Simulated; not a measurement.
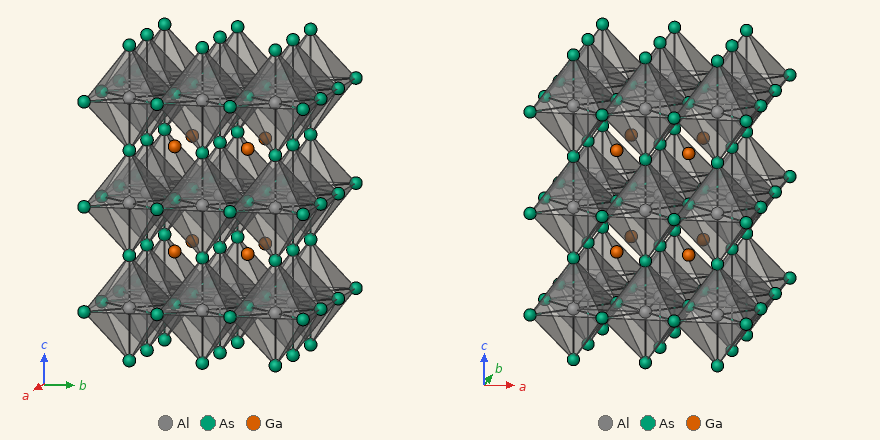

Polyhedra are drawn about Al (bonds: Al–As below 3 Å); other atoms are plain spheres. Two views of the same piece.

AlGaAs2 (space group P4/mmm, No. 123): the geometry relaxed with DFT, PBE, plane waves, PAW; the starting structure was generated, so it need not be a known form of this composition.

Question: What figure surrounds each Al atom, and what does it share with the other drawn polyhedra?

Answer: Al: AlAs6 octahedron, sharing corners with six neighbours and edges with four neighbours.

Question: What is the connectivity of the polyhedra: isolated, groups, chains, layers or framework?

Answer: They form a three-dimensional framework of corner- and edge-sharing octahedra.

Question: How far apart are the centres of linked polyhedra?

Answer: Centre to centre across a shared corner: 5.34 Å; across a shared edge: 3.78 Å.

Timing: the PBE relaxation behind this (4 atoms in its input) took 12 s of wall time on 2 threads of Arm Neoverse V1. The host was shared with other jobs. The program was a development build.
